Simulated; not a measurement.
# Wannier-function calculation, with input and output: ScAs

System: ScAs (2 atoms in the cell).
Method: maximally localised Wannier functions of r2SCAN bands, plane waves, PAW, no spin polarisation.

The structure was built on a prototype by a generator. The geometry comes from this level: r2SCAN. It belongs to a series of runs on one base structure; here: anion s p. Figures and captions count atoms from 1; the log counts them from 0 in places.

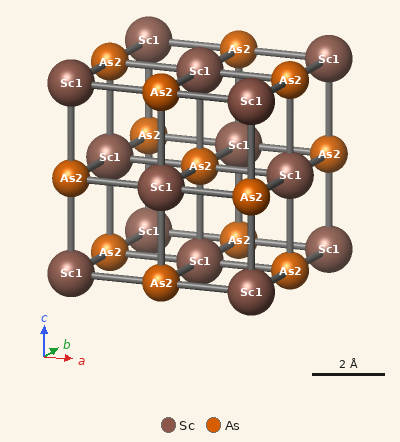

The structure as given in the input (ball-and-stick view of the cell 4 times as large as that of the calculation, set on its symmetry axes, seen slightly off an axis; atoms are numbered from 1 in the order of the input). An atom can appear more than once, as a periodic image. Near neighbours in the periodic cell (some may lie outside the picture): Sc has 6 As at 2.74 Å; As has 6 Sc at 2.74 Å.

Input file
```yaml
crystal:
  lattice:
    - [0.0, 2.7371433434, 2.7371433434]
    - [2.7371433434, 0.0, 2.7371433434]
    - [2.7371433434, 2.7371433434, 0.0]
  atoms:
    - { symbol: Sc, position: [0.0, 0.0, 0.0] }
    - { symbol: As, position: [0.5, 0.5, 0.5] }
kpoints:
  mp_grid: { grid: [6, 6, 6] }
  band_path:
    path:
      - [[0.0, 0.0, 0.0], [0.5, -8.376647352538e-35, 0.5], [0.625, 0.25, 0.625]]
      - [[0.375, 0.375, 0.75], [0.0, 0.0, 0.0], [0.5, 0.5, 0.5], [0.5, 0.25, 0.75], [0.5, -8.376647352538e-35, 0.5]]
    npoints: 10
hamiltonian:
  xc: r2scan
scf:
  occupations: { method: fermi_dirac, width: 0.02 }
  n_extra_bands: 6
output:
  forces: false
  stress: false
  eigenvalues: true
  wannier:
    kmesh: [6, 6, 6]
    projections: [{ species: As, l: s, shell: 4 }, { species: As, l: p, shell: 4 }]
    minimise: true
    write_hr: true
    conv_tol: 1.0e-08
    max_iter: 3000
```

File wannier.win
```
! dft wannier90 interface
! projections by site (counted from 0) and shell: 1 4S, 1 4P
! states of the run's bands (counted from 1): 10-13
! their least projectability: 0.6996
num_bands = 4
num_wann  = 4
num_iter  = 2000
conv_tol = 1e-8
conv_window = 5
guiding_centres = true
write_hr = true

begin unit_cell_cart
Ang
                      0.0             2.7371433434             2.7371433434
             2.7371433434                      0.0             2.7371433434
             2.7371433434             2.7371433434                      0.0
end unit_cell_cart

begin atoms_frac
Sc                       0.0                      0.0                      0.0
As                       0.5                      0.5                      0.5
end atoms_frac

mp_grid = 6 6 6
```

Machine: 4 threads of Arm Neoverse V1, 24 GiB of memory available, shared host.

Launched with:
```bash
dft run input.yaml --threads 4 --pin off --max-ram 3686MiB --backend cpu --events-out ev --progress --plain --runs-dir out
```

Output
```
scf.n_extra_bands = 6 over 13 filled bands (N_el = 26.0): the run solves 19 bands
Engine: dft, aarch64-unknown-linux-gnu
Pseudopotentials: kind: paw
Pseudopotential: Sc, paw, valence charge 11, recommended cutoff 500 eV (meta_gga), Sc.paw
Pseudopotential: As, paw, valence charge 15, recommended cutoff 500 eV (meta_gga), As.paw
Functional definition: r2SCAN
  parameter k0 = 0.174
  parameter k1 = 0.065
  parameter a1 = 4.9479
  exchange = r2scan_x(k0 = k0, k1 = k1, a1 = a1)
  correlation = r2scan_c
Crystal: 2 atoms, lattice volume = 41.013 Å³
Basis set: ecut = 500 eV, 1037 PW (Γ), exchange–correlation on 120×120×120 points (64 copies of the dense FFT grid, shifted against one another)
Bands: 19, of which v1, the nominal top of the filled ones, is band 13 counted from 1 (12 counted from 0)
Symmetry: 48 space group operations
Space group: Fm-3m (ITA 225), of the structure as read, at distance tolerance 3.4e-5 Å
k-points: 16 of 216
Non-local potential: Sc, projectors of the file, l = 0: 3, l = 1: 2, l = 2: 3, l = 3: 1
Non-local potential: As, projectors of the file, l = 0: 2, l = 1: 2, l = 2: 3, l = 3: 1
PAW form: soft (Blöchl's): semilocal exchange-correlation on the pseudo side does not see the compensation charge
PAW frozen core: Sc, regenerated for the run's functional (the file was generated under x = pbe(κ = 0.804, μ = 0.2195149727645171), c = pbe(β = 0.06672455060314922))
PAW frozen core: As, regenerated for the run's functional (the file was generated under x = pbe(κ = 0.804, μ = 0.2195149727645171), c = pbe(β = 0.06672455060314922))
PAW one-centre angular grid: Sc, 590 points (default); XC on 160 Gauss nodes
PAW one-centre angular grid: As, 590 points (default); XC on 160 Gauss nodes
Initial density: superposition of atomic densities (neutral atoms: chi_scale 0, normalization atom), corrected by the library's trained network
Initial wavefunctions: pseudopotential atomic-orbital guess
Functional: x = r2scan, c = r2scan; τ floored in thin density (d = 2e-4 eV/Å³)
SCF iter   1: F=—  HF=-7008.360820 eV  |F-HF|=—  |Δ(HF+E_count)|=         —  Δρ=1.43e-2  dr2=1.40e-1  dr2_τ=9.73e-3  ethr=1.77e-3  ⟨swp⟩=5.7  Hψ=1254  notcnv=0
preconditioner: auto → none  [insulator: Δε(μ)=0.344 eV  Ē_g=8.560 eV  σ=0.020 eV  W_gap=1.00  n_scr=14 (ndim 8)  ℏωp=16.4 eV  f_vac=0.000  D(μ)=0.00/eV (n_scr^D=0)  ε∞_Penn≈4.7]
SCF iter   2: F=—  HF=-7008.388221 eV  |F-HF|=—  |Δ(HF+E_count)|=   2.74e-2  Δρ=8.58e-3  dr2=4.43e-2  dr2_τ=4.45e-3  ethr=5.40e-4  ⟨swp⟩=3.4  Hψ=706  notcnv=0  defer=19
SCF iter   3: F=—  HF=-7008.376519 eV  |F-HF|=—  |Δ(HF+E_count)|=   1.17e-2  Δρ=2.09e-3  dr2=1.23e-3  dr2_τ=5.81e-5  ethr=1.70e-4  ⟨swp⟩=2.8  Hψ=521  notcnv=0  defer=19
SCF iter   4: F=—  HF=-7008.377323 eV  |F-HF|=—  |Δ(HF+E_count)|=   8.04e-4  Δρ=1.13e-3  dr2=8.87e-4  dr2_τ=1.75e-5  ethr=4.75e-6  ⟨swp⟩=2.4  Hψ=513  notcnv=0  defer=19
SCF iter   5: F=—  HF=-7008.377192 eV  |F-HF|=—  |Δ(HF+E_count)|=   1.30e-4  Δρ=6.06e-4  dr2=2.65e-4  dr2_τ=1.61e-6  ethr=3.41e-6  ⟨swp⟩=1.2  Hψ=290  notcnv=0  defer=19
SCF iter   6: F=—  HF=-7008.377139 eV  |F-HF|=—  |Δ(HF+E_count)|=   5.29e-5  Δρ=6.94e-5  dr2=2.76e-6  dr2_τ=3.26e-8  ethr=1.02e-6  ⟨swp⟩=2.0  Hψ=339  notcnv=0  defer=19
SCF iter   7: F=—  HF=-7008.377140 eV  |F-HF|=—  |Δ(HF+E_count)|=   4.18e-7  Δρ=8.78e-6  dr2=4.33e-8  dr2_τ=9.82e-10  ethr=3.85e-10  ⟨swp⟩=5.3  Hψ=1096  notcnv=0
SCF iter   8: F=-7008.377140 eV  HF=-7008.377140 eV  |F-HF|=4.84e-10  |Δ(HF+E_count)|=   8.09e-9  Δρ=1.17e-6  dr2=7.94e-10  dr2_τ=2.71e-11  ethr=1.66e-10  ⟨swp⟩=1.0  Hψ=721  notcnv=0
SCF 1 converged in 8 iterations: F = -7008.377140 eV  dr2 = 7.94e-10
  greatest PAW one-centre occupation: 0.999 electrons in one spin orbital (limit 2), on the As atom at site 1 (counted from 0), in its partial waves of l = 2
NSCF: frozen V_eff on 62 k-points
NSCF: frozen V_eff on 19 k-points
the Wannier pass solved 19 of the 216 points of its mesh, and has the states at the others by symmetry: states obtained by the crystal's operations at points that were solved too leave a residual of 2.00e-13 eV (read by the count's bands and the next), within 4.17e-6 eV
SCF converged after 8 iterations
Free energy (F): -7008.377140 eV
Harris-Foulkes:  -7008.377140 eV  (|F-HF|=4.84e-10)
Internal energy: -7008.377131 eV  (E = F + TS)
E sigma→0 (E₀):  -7008.377135 eV
Entropy (-TS):   -0.000009 eV (-0.004 meV/atom)
Fermi energy:    10.802781 eV
--- Per-component energies (eV) ---
  E_band       = -383.670673
  E_kinetic    = 366.751947
  E_local      = -2427.402843  (includes V_loc(G=0)·N_el)
  E_nonlocal   = -590.181907
  E_hartree    = 1191.701919
  E_xc         = -177.013576
  E_vxc        = -229.273928  (∫ρ·V_xc dr)
  E_paw        = -2811.177058  (= ΣΔE_a)
  E_vpaw       = 99.378766  (= ΣTr[D̂ρ^β])
  E_aug_tail   = -0.000003  (compensation charges beyond the density's cutoff)
  E_vtau       = 13.653505  (kinetic-family band-sum trace: ∫τ·v_τ [+ j·A + Jᵃ·Aᵃ] dr)
  E_ewald      = -2559.359710
  E_core_change = -1.695900  (= ΣΔE_core)
  E_smearing   = -0.000009  (= −TS)
  E_closure    = 0.000000  (closes the sum)
  Σ components = -7008.377140   (vs F -7008.377140, Δ=0.00e0)
--- Band table (eV; the first three rows and the last of 16) ---
  k-point 0: bands = ["-40.8238", "-24.2646", "-24.2646", "-24.2472", "-24.2472", "-24.2472", "-18.4278", "-18.4278", "-18.4278", "-1.1870", "11.8019", "11.8019", "11.8019", "12.1722", "12.1722", "12.1722", "12.4795", "12.4795", "16.7124"]
  k-point 1: bands = ["-40.8219", "-24.2655", "-24.2655", "-24.2471", "-24.2468", "-24.2468", "-18.4515", "-18.4281", "-18.4281", "-0.8521", "9.5669", "10.3636", "10.3636", "12.5165", "12.5165", "12.9000", "14.2326", "14.2326", "18.0111"]
  k-point 2: bands = ["-40.8183", "-24.2672", "-24.2672", "-24.2469", "-24.2458", "-24.2458", "-18.4985", "-18.4287", "-18.4287", "-0.0234", "7.0859", "9.2652", "9.2652", "13.2379", "13.2379", "13.4663", "16.1941", "16.1941", "16.9342"]
  k-point 15: bands = ["-40.8143", "-24.2654", "-24.2635", "-24.2472", "-24.2450", "-24.2438", "-18.4934", "-18.4705", "-18.4575", "0.5700", "7.3829", "8.4070", "8.6808", "12.5184", "13.8210", "13.9086", "14.1393", "14.4931", "18.2282"]
Wannier search: line search 1 of at most 3000: gauge-dependent spread (as the search counts it) 2.9957593 Å², largest recent change 1.9e-1 Å² and fall left 3.0e-4 Å² against conv_tol 1.0e-8 Å², 0 stops escaped
```

File wannier.spreads.toml
```
omega_i_ang2 = 8.550441970083028
omega_d_ang2 = 0.0011960101153761897
omega_od_ang2 = 1.7526639154242376
omega_total_ang2 = 10.304301895622642
least_projectability = 0.6996110970467739
b_vectors_match_mmn = true
n_iter = 46
converged = true
rejected_fitted_steps = 0

[[wannier]]
r = [2.2439132269415865, 2.479628718361475, 2.481007538713827]
spread = 2.5751229818027745

[[wannier]]
r = [3.239430119642711, 2.4902631406762876, 2.488885367706075]
spread = 2.575187980244479

[[wannier]]
r = [2.7314154772225594, 3.3357230179488333, 2.6314926894413824]
spread = 2.576981805714727

[[wannier]]
r = [2.7333886442467628, 2.6315054619974263, 3.335732753658787]
spread = 2.577009127860311

[[curvature_check]]
after_line_search = 8
omega_tilde_before_ang2 = 2.995301731475823
krylov_steps = 62
lowest_ritz_value_ang2 = -3.2888647440806715
residual_ang2 = 1.2426488188535855e-18
settled = true
first_negative_step = 3
curvature_along_ang2 = -3.2444884555708198
angle_rad = 0.9176458108049057
omega_tilde_after_ang2 = 1.8734082059304582
outcome = "escaped"

[[curvature_check]]
after_line_search = 46
omega_tilde_before_ang2 = 1.753859925539614
krylov_steps = 33
lowest_ritz_value_ang2 = 0.00019599952479633844
residual_ang2 = 8.359914031118269e-13
settled = true
outcome = "no-negative-curvature"
```

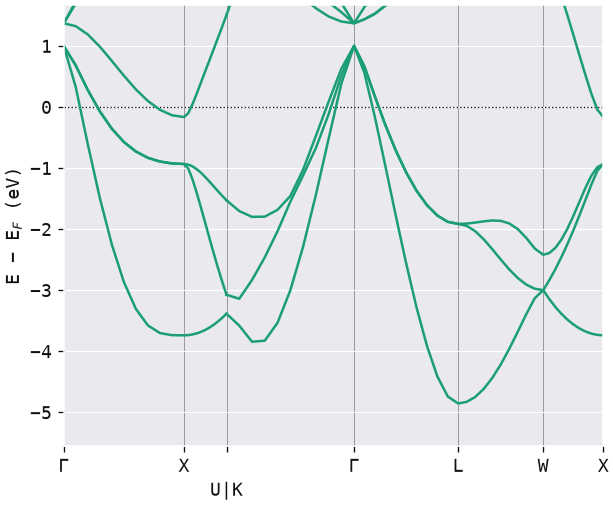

Band structure along Γ–X–U|K–Γ–L–W–X, with energies from the Fermi level. Bands cross the Fermi level: a metal at this level of theory.

Key numbers

| quantity | value |
| --- | --- |
| outcome | converged |
| space group (tolerance 0.01 Å) | Fm-3m (225) |
| electrons treated | 26 |
| free energy | −7008.3771 eV |
| total spread of the Wannier functions | 10.304 Å² |
| Fermi energy | 10.803 eV |
| band gap | none (metallic) |
| wall time | 2.4 s (CPU time 7.2 s) |
| peak memory | 0.41 GiB |
